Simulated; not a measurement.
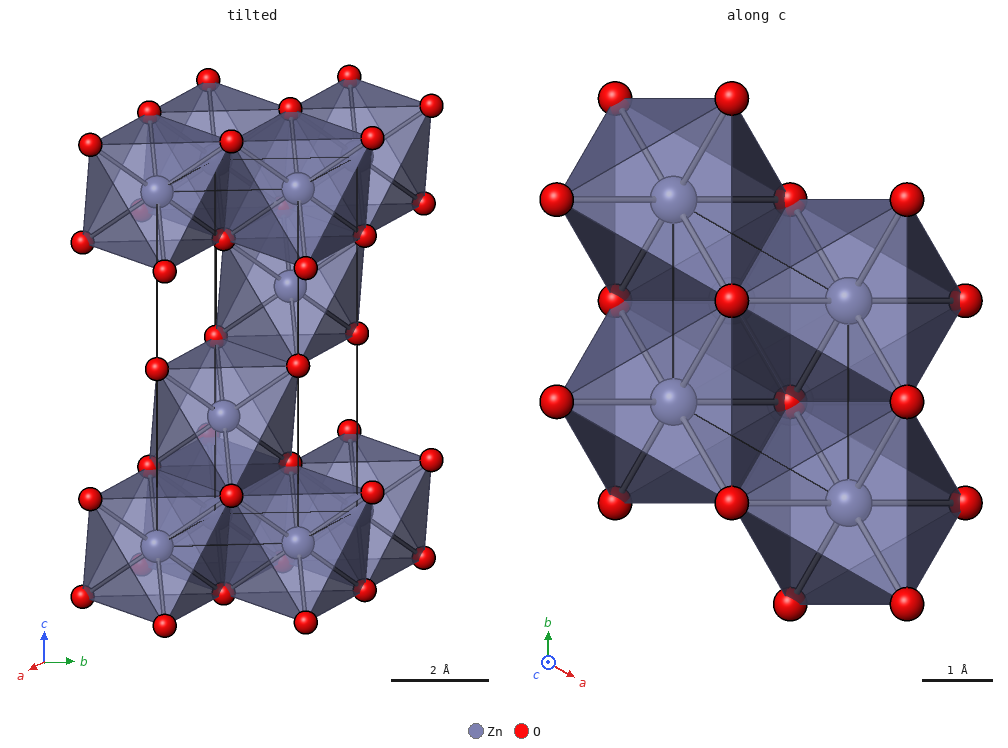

Shown here is a polyhedral view of the crystal, taken slightly off an axis and along the c axis. Thin lines show the conventional unit cell, with boundary atoms drawn in all their periodic places. A few atoms beyond the faces are included.

ZnO, space group R-3m (No. 166), a = 2.93 Å, b = 2.93 Å, c = 7.57 Å, α = 90.00°, β = 90.00°, γ = 120.00°.

Setup: unnamed code, DFT, HSE06, plane waves, PAW; a kinetic-energy cutoff of 420 eV, k-points about 0.33 Å⁻¹ apart, no spin polarisation.

Metal or not?

A semiconductor at this level, with a gap of 2.86 eV, indirect; the smallest direct gap is 4.11 eV.

Give the pressure and its sign.

The computed pressure is 8.2 GPa (compressed: it would expand).

The initial geometry was a structure type filled with these elements by a generator (whether the compound takes this form wasn't checked). The cell was then strained or its atoms displaced on purpose. It went into a calculation with the program.

At this level of theory the cell isn't at rest (compressed, at 8 GPa), so its distances can differ from those at equilibrium, the more so the softer the solid.

The HSE06 single point behind this (2 atoms in its input) needed 29 s of wall time on 4 threads (processor not recorded). The program was a development build.
